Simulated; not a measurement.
System: hexagonal-diamond (lonsdaleite-type) C, space group P6_3/mmc (No. 194), 4 atoms in the cell, relaxed with r2SCAN; a = 2.503 Å, c = 4.169 Å (hexagonal axes). Starting point: PBE, norm-conserving set, no spin polarisation, no spin-orbit coupling, 6×6×4 k mesh, 1116 eV cutoff, fixed occupations. Many-body step: G0W0 with empty bands 85, screening cutoff 140 eV and frequency treatment contour deformation.

In PBE the smallest gap over these k points is 3.32 eV, with direct gaps of 5.00 eV at Γ, 7.66 eV at M and 10.36 eV at K.

What does G0W0 give?

Over the k points that were corrected, the smallest gap goes from 3.32 eV in PBE (Γ to K) to 4.41 eV in G0W0 (Γ to K), a change of +1.09 eV (+33 %). Counted from the valence top, the lowest empty level moves by +1.62 eV at Γ, +1.19 eV at M and +1.09 eV at K; over the 11 points that were corrected the shifts run from +1.09 to +1.62 eV: a spread of 0.53 eV on a mean of 1.37 eV, so one scissor shift doesn't describe this level. Only two empty levels a point were corrected, so a higher one could drop under them. The top filled level also moves against the valence top, by −0.50 eV at K. Down to 7.2 eV under the top, the filled levels drop by about 0.07 eV more for each eV of depth, so the valence band is stretched by about 7 %.

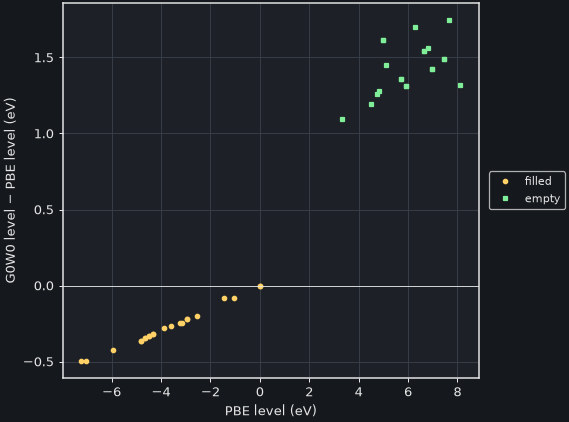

Change of each level from PBE to G0W0 against its PBE energy, both sets counted from their own valence top.

```csv
k point,PBE direct gap (eV),G0W0 direct gap (eV)
Γ,5.00,6.62
M,7.66,9.10
K,10.36,11.95
```

The k mesh is coarse (spacing up to 0.48 Å⁻¹), so the values aren't converged. Bands, cutoffs and mesh are finite, so these values aren't at the basis limit.

Run time: the run behind this (4 atoms in its input) took 19 s (wall time) on 2 threads (processor not recorded). The command was `dft run input.yaml --threads 2 --pin off --max-ram 3686MiB --backend cpu --events-out ev --progress --plain --runs-dir out`. The program was a development build.
